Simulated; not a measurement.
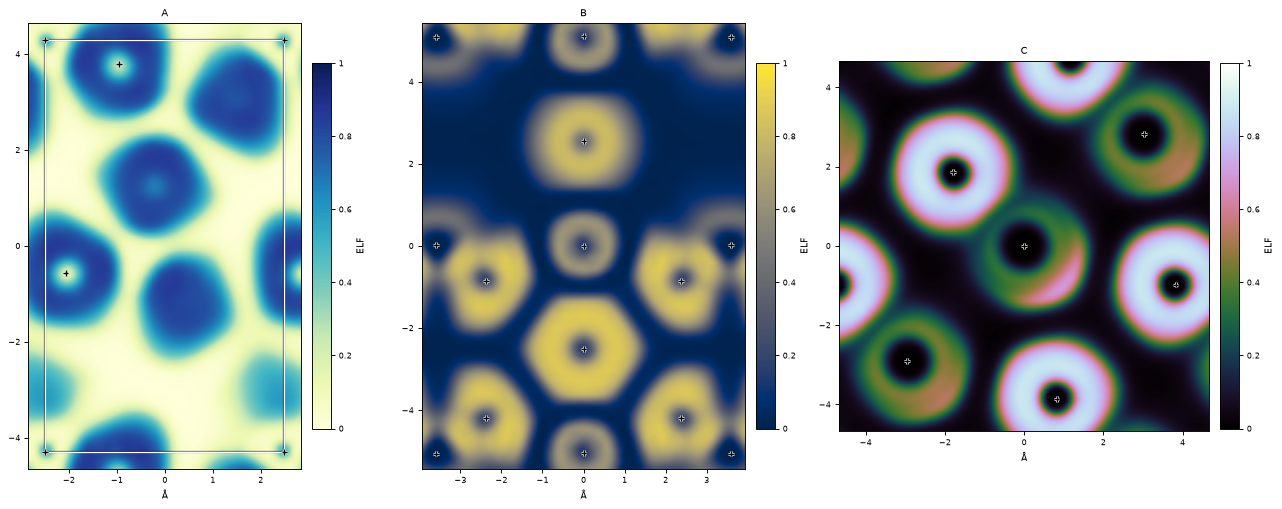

The electron localisation function of 3 systems, each on a plane through atoms (crosses mark nuclei in the plane).

Theory: DFT, r2SCAN, plane-wave PAW, default files, scalar-relativistic.

System 1: Na₆S₂ClO₈F, the (101̄) plane of the calculation cell. Space group Fm-3m; not relaxed (largest force 0.7 eV/Å).

```
Na S Cl O F
1.0
     0.00000    5.07500    5.07500
     5.07500    0.00000    5.07500
     5.07500    5.07500    0.00000
Na S Cl O F
6 2 1 8 1
Cartesian
  2.5208 5.0750 5.0750
  5.0750 2.5208 5.0750
  7.6292 5.0750 5.0750
  5.0750 7.6292 5.0750
  5.0750 5.0750 2.5208
  5.0750 5.0750 7.6292
  2.5375 2.5375 2.5375
  7.6125 7.6125 7.6125
  0.0000 0.0000 0.0000
  1.6740 1.6740 1.6740
  8.4760 6.7490 6.7490
  3.4010 3.4010 1.6740
  6.7490 8.4760 6.7490
  1.6740 3.4010 3.4010
  8.4760 8.4760 8.4760
  3.4010 1.6740 3.4010
  6.7490 6.7490 8.4760
  5.0750 5.0750 5.0750
```

System 2: SiO₂, the (101) plane of the conventional cell. Space group P4₁2₁2; computed pressure about −4 GPa in this cell.

System 3: SnPb₁₁S₁₂ (cell with a defect), the (001) plane of the calculation cell. 

```
Sn Pb S
1.0
     6.23986   -5.99130    0.00000
     0.00000   11.98259    0.00000
     0.00000    0.00000    8.55864
Sn Pb S
1 11 12
Cartesian
  2.0799 7.5962 3.2095
  2.0799 7.5413 7.4888
  4.1765 1.5460 3.2095
  4.1542 1.5916 7.4888
  6.2233 -4.4453 3.2095
  0.0056 1.5916 7.4888
  2.0799 4.4594 1.1159
  2.0799 4.4594 5.3031
  4.1611 -1.5686 1.0588
  4.1611 -1.5686 5.3602
  6.2387 4.4226 1.0588
  6.2387 4.4226 5.3602
  2.0799 -1.8061 3.2095
  2.0799 -1.7301 7.4888
  4.1604 4.2460 3.2095
  4.1732 4.2931 7.4888
  6.2393 -1.7453 3.2095
  6.2266 -1.6982 7.4888
  2.0799 1.7315 1.0597
  2.0799 1.7315 5.3593
  4.1295 7.7085 1.1022
  4.1295 7.7085 5.3168
  0.0303 7.7085 1.1022
  0.0303 7.7085 5.3168
```

Question: Which map belongs to which system?

Answer: Panel A is system 2, SiO₂: the plane holds Si and O. Si–O (1.63 Å): the ELF peaks at about 0.85 between the atoms; a polar covalent bond. Panel B is system 1, Na₆S₂ClO₈F: the plane holds Na, S, Cl, O and F. S–O (1.50 Å): the ELF peaks at about 0.85 between the atoms; a shared but strongly polarised pair. Panel C is system 3, SnPb₁₁S₁₂: the plane holds Sn, Pb and S. Sn–S (2.58 Å): the ELF peaks at about 0.85 in the valence shell of S, 0.8 Å from its nucleus, and is about 0.55 at the midpoint.

Run times: 3 timed runs behind this (inputs of 12 to 24 atoms) needed 28 s to 4.9 min of wall time each, on one thread of Arm Neoverse V1. Launch command of the longest: `dft run input.yaml --threads 1 --pin off --max-ram 3072MiB --backend cpu --events-out ev --progress --plain --runs-dir out`. The hosts were shared, and the program was a development build.
